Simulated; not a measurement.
# Run report: CaS, single-point calculation

- system: CaS (Fm-3m, 2 atoms in the cell)
- method: DFT, PBE, plane waves, PAW

The structure was built on a prototype by a generator; it need not be a known phase.

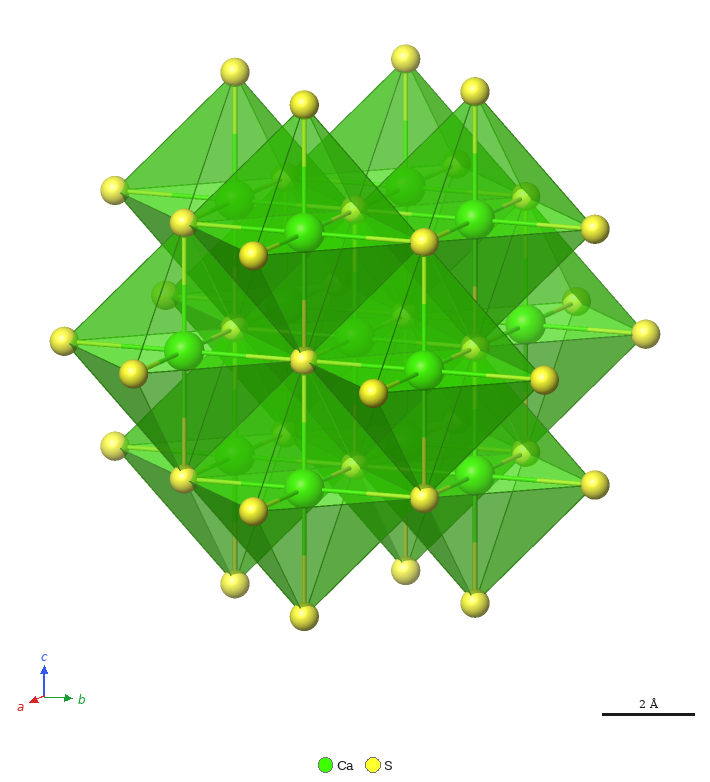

Fig. 1: The structure (polyhedral view of the cell 4 times as large as that of the calculation, set on its symmetry axes, seen slightly off an axis; polyhedra are completed across the faces of the cell). An atom can appear more than once, as a periodic image.

The input:
```yaml
crystal:
  lattice:
    - [0.0, 2.8430011916, 2.8430011916]
    - [2.8430011916, 0.0, 2.8430011916]
    - [2.8430011916, 2.8430011916, 0.0]
  atoms:
    - { symbol: Ca, position: [0.5, 0.5, 0.5] }
    - { symbol: S, position: [0.0, 0.0, 0.0] }
basis:
  ecutwfc: 420
  ecutrho_ratio: 4
kpoints:
  mp_grid: { grid: [8, 8, 8] }
hamiltonian:
  xc: pbe
scf:
  max_iter: 50
output:
  forces: true
  stress: true
```

Launched with:
```bash
dft run input.yaml --threads 4 --pin off --max-ram 8192MiB --backend cpu --events-out ev --progress --plain --runs-dir out
```

What the program printed:
```
Error: YAML parse error: `scf.occupations.method` is required: fixed only where the cell keeps a band gap throughout the run, explicit beside scf.occupations.values (under evaluate: without them), else a smearing such as fermi_dirac (scf.occupations.width is optional; its entry in the input reference gives the default)
```

Outcome:

- outcome: refused by the program
- space group (tolerance 0.01 Å): Fm-3m (225)
- hardware: 4 threads of Arm Neoverse V1, 24 GiB of memory available, shared host

What went wrong:

A setting was made wrong on purpose: no occupation method (`scf.occupations`). The program refused the input: “YAML parse error: `scf.occupations.method` is required: fixed only where the cell keeps a band gap throughout the run, explicit beside scf.occupations.values (under evaluate: without them), else a smearing such as fermi_dirac (scf.occupations.width is optional; its entry in the input reference gives the default)”

Time and hardware: the run behind this (2 atoms in its input) lasted 0.02 s of wall time on 4 threads of Arm Neoverse V1. The machine was shared, so the time is rough. The program was a development build.
